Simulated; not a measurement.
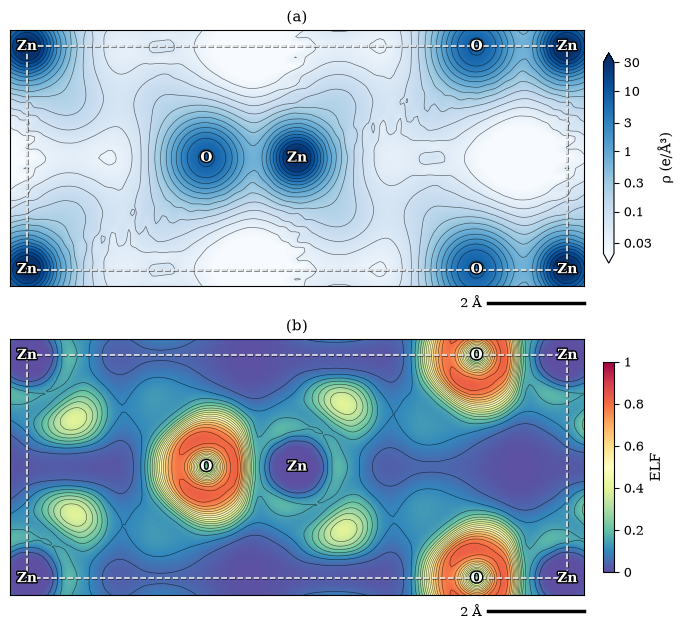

The picture shows: ZnO. (a) valence electron density; (b) electron localisation function on the (110) plane of the conventional cell.

Space group I4₁md; a structure generated by program, which may or may not match a known phase.

Method: DFT PBE, scalar-relativistic, plane waves, PAW.

In a PAW calculation such maps are meaningful between the atoms, not at the nuclei.

> What does the map show?

Atoms in the plane: Zn and O.
Zn–O (1.90 Å): ρ is about 0.72 e/Å³ halfway; the ELF peaks at about 0.80 in the valence shell of O, 0.6 Å from its nucleus, and is about 0.30 at the midpoint (no localised pair shows between them).
Between the atoms the lowest density in this plane is 0.01 e/Å³.

Run time: the PBE single point behind this (4 atoms in its input) took 2.7 min on one thread of Intel Xeon Platinum 8488C (Sapphire Rapids), with a peak memory of 1.2 GiB. The host was shared with other jobs. The program was a development build.
